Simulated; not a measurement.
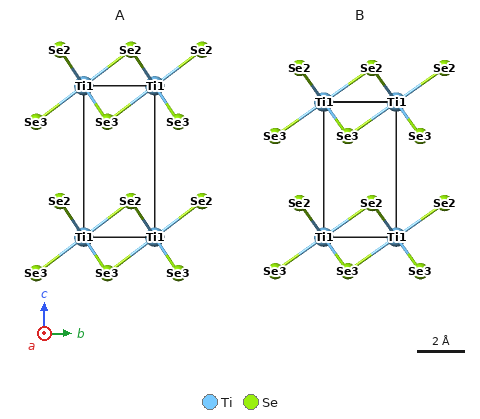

Two geometries of a crystal of TiSe2 (built on the CdI2 type) (coarse preliminary run), drawn at one scale. One is the start of a relaxation, the other its converged end. A ball-and-stick model of the cell of the calculation, seen along the a axis.

These are results of DFT PBE, scalar-relativistic, plane waves, PAW, not measurements. Settings: plane-wave cutoff 420 eV; k-point mesh 6 × 6 × 4; occupations gaussian; smearing width 0.05 eV; no spin polarisation; cell and atoms relaxed; force threshold 0.03 eV/Å; at most 60 steps.

> Which one is relaxed?

Structure A is the relaxed one. The energy falls by 31.3 meV per atom in 4 accepted moves (5 points after the start). The largest force component goes from 0.43 to 0.00022 eV/Å. Pressure: 1.69 GPa at the start and 0.13 GPa at the end. At 1 point the geometry stayed and the basis and grid were re-selected for the new cell (energy shift of 0.8 meV per atom at most each time). The largest moves relative to the cell, 0.092 Å, are those of Se2 and Se3. Se3 goes along +c. Ti stays in place. The volume changes by +7.4 %, with a = b 3.609 → 3.534 Å (−2.1 %), c 5.822 → 6.522 Å (+12.0 %). Near-neighbour distances that change, for instance: Ti1–Se2 2.548 → 2.563 Å. Among the angles between lasting bonds that change: Ti1–Se2–Ti1 90.2° → 87.1°, Se2–Ti1–Se3 89.8° → 92.9°, Se2–Ti1–Se2 90.2° → 87.1°. The space group stays P-3m1 (No. 164). The run took 7.4 s on 4 threads of AMD EPYC 7R43 64-Core Processor (Zen 3), on a shared host, peak memory 0.47 GiB.

Limits of the set-up: without a dispersion correction the spacing of layers or molecules that only dispersion holds together is unreliable.
